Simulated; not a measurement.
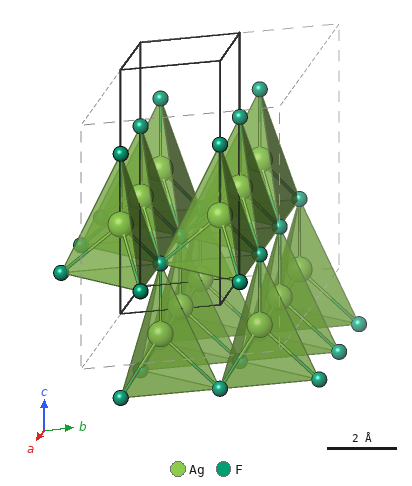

Drawn in the polyhedral manner and seen slightly off an axis. The structure is repeated 3×2×1 times; solid lines mark one conventional unit cell. Some atoms of the next cells are drawn as well.

AgF, space group P6_3mc (No. 186), a = 3.09 Å, b = 3.09 Å, c = 7.44 Å, α = 90.00°, β = 90.00°, γ = 120.00°.

Level of theory and settings: DFT, HSE06, plane waves, PAW, plane waves up to 420 eV, the zone sampled with 6×6×2 points, no spin polarisation.

Does it come out as a metal, or with a gap?

A semiconductor at this level, with a gap of 1.87 eV, indirect; the smallest direct gap is 2.46 eV.

State the hydrostatic pressure.

The computed pressure is 2.9 GPa (compressed: it would expand). The stress isn't hydrostatic: its largest component is 3.8 GPa in size.

The model was built from a structure type filled with these elements by a generator (whether the compound takes this form wasn't checked). Earlier steps of the study may have refined or changed the cell and positions. An electronic-structure calculation with the program was run on it.

Run time: the HSE06 single point behind this (4 atoms in its input) took 41 s of wall time on 2 threads (processor not recorded). The command was `dft run input.yaml --threads 2 --pin off --max-ram 2211MiB --backend cpu --events-out ev --progress --plain --runs-dir out`. The program was a development build.
